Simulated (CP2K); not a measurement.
## Run report: GeSi, single-point calculation

System: GeSi (4 atoms in the cell).
Method: with the settings of its input (CP2K 2026.2).

The structure was built on a prototype by a generator. The geometry comes from this level: r2SCAN. It belongs to a series of runs on one base structure; here: KPOINTS = 3x3x3.

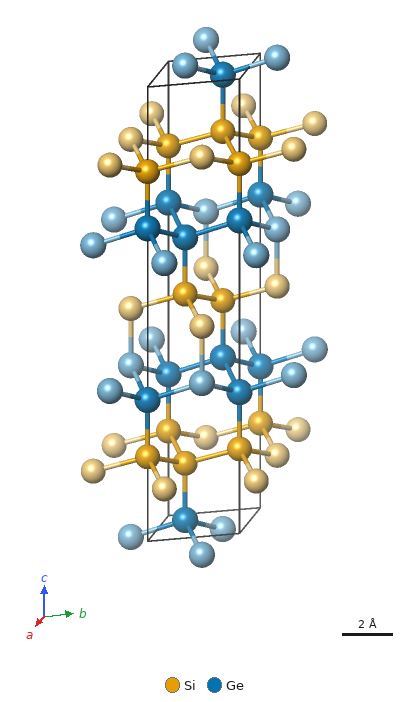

**Figure 1.** The input geometry (ball-and-stick view of the cell 3 times as large as that of the calculation, set on its symmetry axes, seen slightly off an axis; neighbours outside the cell are drawn fainter). An atom can appear more than once, as a periodic image.

Summary

```json
{"quantity": "outcome", "value": "converged"}
{"quantity": "space group (tolerance 0.01 Å)", "value": "R-3m (166)"}
{"quantity": "electrons treated", "value": "16"}
{"quantity": "free energy", "value": "−424.3729 eV"}
{"quantity": "band gap", "value": "1.64 eV"}
{"quantity": "pressure", "value": "2.57 GPa"}
{"quantity": "largest force (length of the vector)", "value": "0.761 eV/Å"}
{"quantity": "hardware", "value": "2 threads of Intel Xeon (Sapphire Rapids), 16 GiB of memory available, shared host"}
{"quantity": "wall time", "value": "6.9 s (CPU time 13 s)"}
{"quantity": "peak memory", "value": "0.47 GiB"}
```

Remarks

Settings noted for this run: KPOINTS = 3x3x3.

Input
```
&GLOBAL
 PROJECT run
 RUN_TYPE ENERGY_FORCE
 PRINT_LEVEL LOW
&END GLOBAL
&FORCE_EVAL
 METHOD QS
 STRESS_TENSOR ANALYTICAL
 &DFT
  BASIS_SET_FILE_NAME BASIS_MOLOPT
  POTENTIAL_FILE_NAME GTH_POTENTIALS
  &QS
   EXTRAPOLATION USE_GUESS
  &END QS
  &MGRID
   CUTOFF 350
   REL_CUTOFF 50
  &END MGRID
  &XC
   &XC_FUNCTIONAL PBE
   &END XC_FUNCTIONAL
  &END XC
  &KPOINTS
   SCHEME MONKHORST-PACK 3 3 3
   SYMMETRY F
   FULL_GRID F
  &END KPOINTS
  &SCF
   ADDED_MOS 10
   EPS_SCF 1e-6
   MAX_SCF 80
   &DIAGONALIZATION
   &END DIAGONALIZATION
   &MIXING
    METHOD BROYDEN_MIXING
    ALPHA 0.3
   &END MIXING
   &SMEAR
    METHOD FERMI_DIRAC
    ELECTRONIC_TEMPERATURE [K] 232
   &END SMEAR
   &PRINT
    &ITERATION_INFO
    &END ITERATION_INFO
   &END PRINT
  &END SCF
  &PRINT
   &BAND_STRUCTURE
    FILE_NAME bands.bs
    ADDED_MOS 6
    &KPOINT_SET
     UNITS B_VECTOR
     SPECIAL_POINT 0.00000000 0.00000000 0.00000000
     NPOINTS 0
    &END KPOINT_SET
    &KPOINT_SET
     UNITS B_VECTOR
     SPECIAL_POINT 0.50000000 0.50000000 0.50000000
     NPOINTS 0
    &END KPOINT_SET
    &KPOINT_SET
     UNITS B_VECTOR
     SPECIAL_POINT 0.81250251 0.18749749 0.50000000
     NPOINTS 0
    &END KPOINT_SET
    &KPOINT_SET
     UNITS B_VECTOR
     SPECIAL_POINT 0.50000000 -0.18749749 0.18749749
     NPOINTS 0
    &END KPOINT_SET
    &KPOINT_SET
     UNITS B_VECTOR
     SPECIAL_POINT 0.50000000 0.00000000 0.00000000
     NPOINTS 0
    &END KPOINT_SET
    &KPOINT_SET
     UNITS B_VECTOR
     SPECIAL_POINT 0.34374875 -0.34374875 0.00000000
     NPOINTS 0
    &END KPOINT_SET
    &KPOINT_SET
     UNITS B_VECTOR
     SPECIAL_POINT 0.65625125 0.00000000 0.34374875
     NPOINTS 0
    &END KPOINT_SET
    &KPOINT_SET
     UNITS B_VECTOR
     SPECIAL_POINT 0.50000000 0.00000000 0.50000000
     NPOINTS 0
    &END KPOINT_SET
    &KPOINT_SET
     UNITS B_VECTOR
     SPECIAL_POINT 0.40885400 0.40885400 -0.17968800
     NPOINTS 0
    &END KPOINT_SET
   &END BAND_STRUCTURE
  &END PRINT
 &END DFT
 &SUBSYS
  &CELL
   A 6.79942009 0.00000000 0.00000000
   B 5.66630467 3.75833806 0.00000000
   C 5.66630467 1.70835542 3.34763002
  &END CELL
  &COORD
   SCALED
   Si 0.18611894 0.18611894 0.18611894
   Ge 0.68897697 0.68897697 0.68897697
   Si 0.81388106 0.81388106 0.81388106
   Ge 0.31102303 0.31102303 0.31102303
  &END COORD
  &KIND Si
   BASIS_SET SZV-MOLOPT-SR-GTH
   POTENTIAL GTH-PBE
  &END KIND
  &KIND Ge
   BASIS_SET SZV-MOLOPT-SR-GTH
   POTENTIAL GTH-PBE
  &END KIND
 &END SUBSYS
 &PRINT
  &STRESS_TENSOR
  &END STRESS_TENSOR
  &FORCES
  &END FORCES
 &END PRINT
&END FORCE_EVAL
```

Command:
```bash
cp2k.psmp -i run.inp
```

Log
```
y5snol

 CP2K| version string:                                       CP2K version 2026.2
 CP2K|            td4 dftd4_v4_2 s_dftd3 mctc-lib tblite sirius libvori libbqb l
 CP2K|            libvdwxc hdf5 trexio greenx
 CP2K| Input file name                                                   run.inp

 GLOBAL| Force Environment number                                              1
 GLOBAL| Cholesky decomposition library                                ScaLAPACK
 GLOBAL| Direct generalized diagonalization requested                          F
 GLOBAL| Matrix multiplication library                                 ScaLAPACK

 GENERATE|  Preliminary Number of Bonds generated:                             0
 GENERATE|  Achieved consistency in connectivity generation.

 *******************************************************************************
 *******************************************************************************
 **                                                                           **
 **     #####                         ##              ##                      **
 **    ##   ##            ##          ##              ##                      **
 **   ##     ##                       ##            ######                    **
 **   ##     ##  ##   ##  ##   #####  ##  ##   ####   ##    #####    #####    **
 **   ##     ##  ##   ##  ##  ##      ## ##   ##      ##   ##   ##  ##   ##   **
 **   ##  ## ##  ##   ##  ##  ##      ####     ###    ##   ######   ######    **
 **    ##  ###   ##   ##  ##  ##      ## ##      ##   ##   ##       ##        **
 **     #######   #####   ##   #####  ##  ##  ####    ##    #####   ##        **
 **           ##                                                    ##        **
 **                                                                           **
 **                                                ... make the atoms dance   **
 **                                                                           **
 **                      J. Chem. Phys. 152, 194103 (2020)                    **
 **                                                                           **
 *******************************************************************************

 *** available. The full set of unoccupied MOs will be used. Use           ***
 *** 'ADDED_MOS -1' to always use all available MOs and to get rid of this ***
 *** warning.                                                              ***

 TOTAL NUMBERS AND MAXIMUM NUMBERS

  Total number of            - Atomic kinds:                                   2
                             - Atoms:                                          4
                             - Shell sets:                                     4
                             - Shells:                                         8
                             - Primitive Cartesian functions:                 16
                             - Cartesian basis functions:                     16
                             - Spherical basis functions:                     16

  Maximum angular momentum of- Orbital basis functions:                        1
                             - Local part of the GTH pseudopotential:          0
                             - Non-local part of the GTH pseudopotential:      4

 SCF PARAMETERS         Density guess:                                    ATOMIC
                        --------------------------------------------------------
                        max_scf:                                              80
                        max_scf_history:                                       0
                        max_diis:                                              4
                        --------------------------------------------------------
                        eps_scf:                                        1.00E-06
                        eps_scf_history:                                0.00E+00
                        eps_diis:                                       1.00E-01
                        eps_eigval:                                     1.00E-05
                        --------------------------------------------------------
                        level_shift [a.u.]:                             0.000000
                        added MOs                                         8    0
                        --------------------------------------------------------
                        Mixing method:                            BROYDEN_MIXING
                                                charge density mixing in g-space
                        --------------------------------------------------------
                        Smear method:                                FERMI_DIRAC
                        Electronic temperature [K]:                        232.0
                        Electronic temperature [a.u.]:                  7.35E-04
                        Accuracy threshold:                             1.00E-10
                        --------------------------------------------------------
                        No outer SCF

 Extrapolation method: initial_guess

 Number of electrons:                                                         16
 Number of occupied orbitals:                                                  8
 Number of molecular orbitals:                                                16

 Number of orbital functions:                                                 16
 Number of independent orbital functions:                                     16

 SCF WAVEFUNCTION OPTIMIZATION

  ------------------------------------------------------------------------------
     1 NoMix/Diag. 0.30E+00    0.3     0.89494162       -15.3398951523 -1.53E+01
     2 Broy./Diag. 0.30E+00    0.5     0.02552561       -15.9998366813 -6.60E-01
     3 Broy./Diag. 0.30E+00    0.5     0.04432224       -15.6850154969  3.15E-01
     4 Broy./Diag. 0.30E+00    0.5     0.00284486       -15.6219916100  6.30E-02
     5 Broy./Diag. 0.30E+00    0.5     0.00196013       -15.6004446652  2.15E-02
     6 Broy./Diag. 0.30E+00    0.5     0.00008209       -15.5973410028  3.10E-03
     7 Broy./Diag. 0.30E+00    0.5     0.00011522       -15.5952215240  2.12E-03
     8 Broy./Diag. 0.30E+00    0.5     0.00000512       -15.5952722634 -5.07E-05
     9 Broy./Diag. 0.30E+00    0.5     0.00000534       -15.5954045247 -1.32E-04
    10 Broy./Diag. 0.30E+00    0.5     0.00000028       -15.5954144153 -9.89E-06

  *** SCF run converged in    10 steps ***

  Electronic density on regular grids:        -15.9999999991        0.0000000009
  Core density on regular grids:               15.9999999958       -0.0000000042
  Total charge density on r-space grids:       -0.0000000034
  Total charge density g-space grids:          -0.0000000034

  Overlap energy of the core charge distribution:               0.00000002161990
  Self energy of the core charge distribution:                -37.23271325769705
  Core Hamiltonian energy:                                      8.81216388672051
  Hartree energy:                                              17.65568415740194
  Exchange-correlation energy:                                 -4.83054922329779
  Electronic entropic energy:                                  -0.00000000000000
  Fermi energy:                                                 0.25219097369591

  Total energy:                                               -15.59541441525248
  Total energy (extrapolated to T->0):                        -15.59541441525248

 KPOINTS| Band Structure Calculation
 KPOINTS| Number of k-point sets                                               9
 KPOINTS| Number of added MOs/bands                                            6
 KPOINTS| Number of k-points in set    1                                       1
 KPOINTS| In units of b-vector [2pi/Bohr]
 KPOINTS| Special point     1 not specifi     0.000000     0.000000     0.000000
 KPOINTS| Time for k-point line                                            0.002
 KPOINTS| Number of k-points in set    2                                       1
 KPOINTS| In units of b-vector [2pi/Bohr]
 KPOINTS| Special point     1 not specifi     0.500000     0.500000     0.500000
 KPOINTS| Time for k-point line                                            0.001
 KPOINTS| Number of k-points in set    3                                       1
 KPOINTS| In units of b-vector [2pi/Bohr]
 KPOINTS| Special point     1 not specifi     0.812503     0.187497     0.500000
 KPOINTS| Time for k-point line                                            0.001
 KPOINTS| Number of k-points in set    4                                       1
 KPOINTS| In units of b-vector [2pi/Bohr]
 KPOINTS| Special point     1 not specifi     0.500000    -0.187497     0.187497
 KPOINTS| Time for k-point line                                            0.001
 KPOINTS| Number of k-points in set    5                                       1
 KPOINTS| In units of b-vector [2pi/Bohr]
 KPOINTS| Special point     1 not specifi     0.500000     0.000000     0.000000
 KPOINTS| Time for k-point line                                            0.001
 KPOINTS| Number of k-points in set    6                                       1
 KPOINTS| In units of b-vector [2pi/Bohr]
 KPOINTS| Special point     1 not specifi     0.343749    -0.343749     0.000000
 KPOINTS| Time for k-point line                                            0.001
 KPOINTS| Number of k-points in set    7                                       1
 KPOINTS| In units of b-vector [2pi/Bohr]
 KPOINTS| Special point     1 not specifi     0.656251     0.000000     0.343749
 KPOINTS| Time for k-point line                                            0.001
 KPOINTS| Number of k-points in set    8                                       1
 KPOINTS| In units of b-vector [2pi/Bohr]
 KPOINTS| Special point     1 not specifi     0.500000     0.000000     0.500000
 KPOINTS| Time for k-point line                                            0.001
 KPOINTS| Number of k-points in set    9                                       1
 KPOINTS| In units of b-vector [2pi/Bohr]
 KPOINTS| Special point     1 not specifi     0.408854     0.408854    -0.179688
 KPOINTS| Time for k-point line                                            0.001

 ENERGY| Total FORCE_EVAL ( QS ) energy [hartree]            -15.595417668563108

 FORCES| Atomic forces [hartree/bohr]
 FORCES|   Atom     x               y               z               |f|
 FORCES|      1  9.93215963E-03  2.99496010E-03  1.83303354E-03   1.05345903E-02
 FORCES|      2 -1.39525234E-02 -4.20622768E-03 -2.57676780E-03   1.47988173E-02
 FORCES|      3 -9.93222808E-03 -2.99498261E-03 -1.83303052E-03   1.05346607E-02
 FORCES|      4  1.39525919E-02  4.20625019E-03  2.57676478E-03   1.47988877E-02
 FORCES| Sum    -9.50507034E-14 -1.40555970E-14 -1.45543300E-14
 FORCES| Total atomic force                                       9.71803712E-14

 STRESS| Analytical stress tensor [bar]
 STRESS|                        x                   y                   z
 STRESS|      x        1.83742291598E+04  -3.53464548914E+03  -2.16007725448E+03
 STRESS|      y       -3.53464548914E+03   2.90246372199E+04  -6.48700648321E+02
 STRESS|      z       -2.16007725448E+03  -6.48700648321E+02   2.96896305281E+04
 STRESS| 1/3 Trace                                             2.56961656359E+04
 STRESS| Determinant                                           1.53096395400E+13

 STRESS| Eigenvectors and eigenvalues of the analytical stress tensor [bar]
 STRESS|                        1                   2                   3
 STRESS| Eigenvalues   1.69098828452E+04   3.00860826474E+04   3.00925314153E+04
 STRESS|      x           0.942824827349     -0.001687377162     -0.333284409614
 STRESS|      y           0.284388143236     -0.517375409768      0.807122090736
 STRESS|      z           0.173795077376      0.855756880268      0.487314511331
```

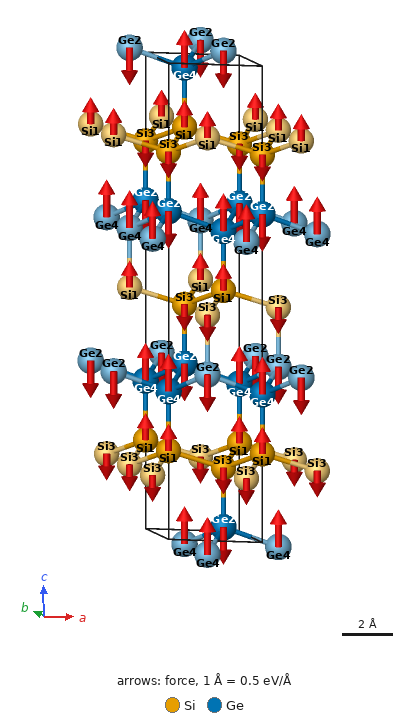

**Figure 2.** Forces on the atoms as red arrows (ball-and-stick view of the cell 3 times as large as that of the calculation, set on its symmetry axes, seen slightly off an axis; neighbours outside the cell are drawn fainter; atoms are numbered from 1 in the order of the input). The largest act on Ge2, Ge4 (0.76 eV/Å); Si1, Si3 (0.54 eV/Å). The geometry is not a stationary point of this energy.
